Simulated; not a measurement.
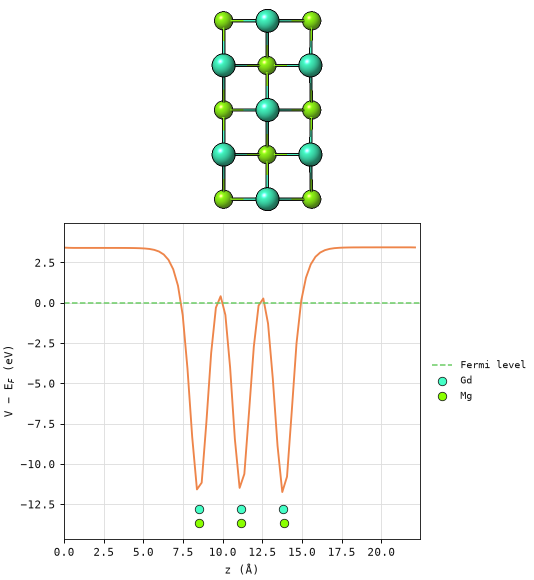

Plane-averaged electrostatic potential energy of an electron across the slab; circles at the bottom mark the heights of the atoms (positions after relaxation). The structure is drawn too.

This input was run:

```
crystal:
  lattice:
    - [3.8339992412, 0.0, 0.0]
    - [0.0, 5.422093725, 0.0]
    - [0.0, 0.0, 22.422093725]
  atoms:
    - { symbol: Gd, position: [0.0, 0.5, 0.3790903786], spin: 7.92 }
    - { symbol: Mg, position: [0.5, 0.0, 0.3790903786] }
    - { symbol: Gd, position: [0.0, 0.0, 0.5], spin: 7.92 }
    - { symbol: Mg, position: [0.5, 0.5, 0.5] }
    - { symbol: Gd, position: [0.0, 0.5, 0.6209096214], spin: 7.92 }
    - { symbol: Mg, position: [0.5, 0.0, 0.6209096214] }
basis:
  ecutwfc: 420
kpoints:
  mp_grid: { grid: [8, 6, 1] }
hamiltonian:
  xc: pbe
scf:
  occupations: { method: gaussian, width: 0.1 }
  lower_state_search: "off"
output:
  forces: true
  eigenvalues: true
  populations: true
  write_density: true
  write_potential: true
  elf: true
  volumetric_format: npy
magnetization:
  spin_polarized: true
relax:
  adjacent_minimum: "off"
  f_tol: 0.03
  max_steps: 70
  constraints: [{ sites: [0, 1] }]
efield:
  axis: 3
  dipole_correction: true
  ramp_width: 0.04
```

Launched with:
```bash
dft run input.yaml --threads 4 --pin off --max-ram 10240MiB --backend cpu --events-out ev --progress --plain --runs-dir out
```

**Read off the work function of each face.**

The work function is 3.44 eV on the top face and 3.40 eV on the bottom face. The two vacuum levels nearly agree, so the slab has next to no dipole along its normal.

**How thick are slab and vacuum?**

The outermost atoms are 5.4 Å apart, which leaves 17.1 Å of vacuum in a cell 22.4 Å high.

The run may have settled in a state above the lowest, so this need not be the ground state. Spin-orbit coupling is left out, which matters for Gd.

Run time: the PBE relaxation behind this (6 atoms in its input) took 61 s on 4 threads of Intel Xeon 6975P-C (Granite Rapids), with a peak memory of 1.6 GiB. The host was shared, and the program was a development build.
